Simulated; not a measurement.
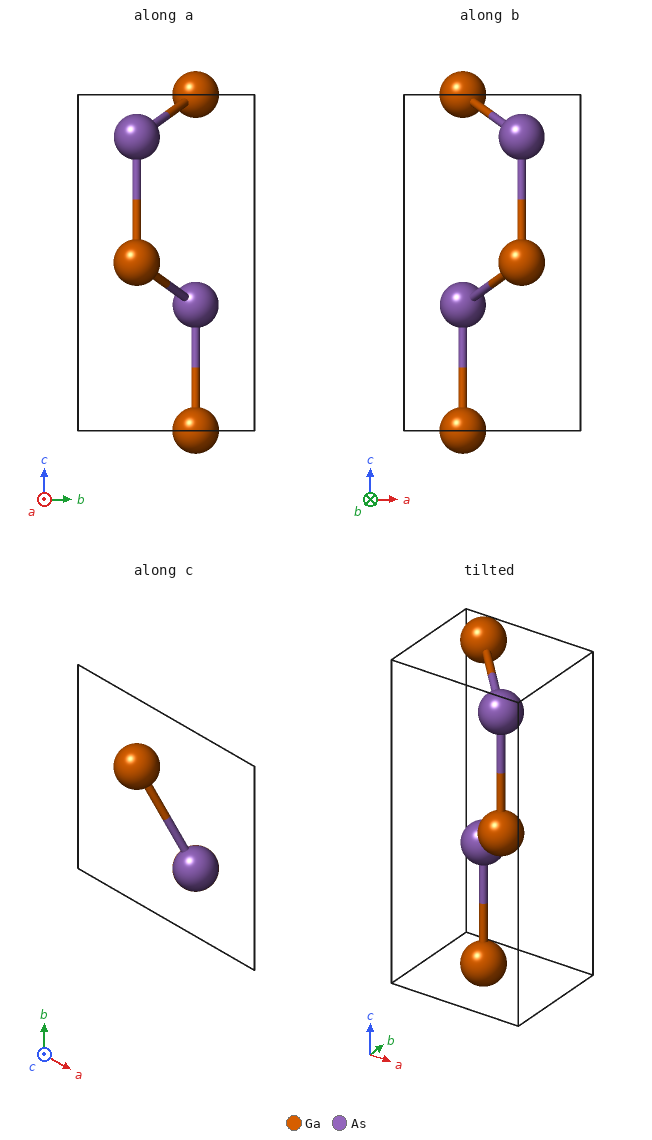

A ball-and-stick rendering, viewed along the a axis, along the b axis, along the c axis and slightly off an axis. One conventional unit cell is framed, with atoms on its boundary repeated.

Lattice parameters: a = 3.980 Å, b = 3.980 Å, c = 6.559 Å, α = 90.00°, β = 90.00°, γ = 120.00°.

### Give the atomic positions as a table of Wyckoff sites.

Space group P6_3mc (No. 186).
| atom | site | x | y | z |
| --- | --- | --- | --- | --- |
| Ga | 2b | 0.3333 | 0.6667 | 0.0006 |
| As | 2b | 0.3333 | 0.6667 | 0.3744 |

The initial geometry was a structure type filled with these elements by a generator (whether the compound takes this form wasn't checked). Earlier steps of the study may have refined or changed the cell and positions. It went into a calculation with the program.

The r2SCAN+rVV10 single point behind this (4 atoms in its input) needed 13 s of wall time on 2 threads of Intel Xeon 6975P-C (Granite Rapids), with a peak memory of 0.76 GiB. The host was shared, so the time is rough. The program was a development build.
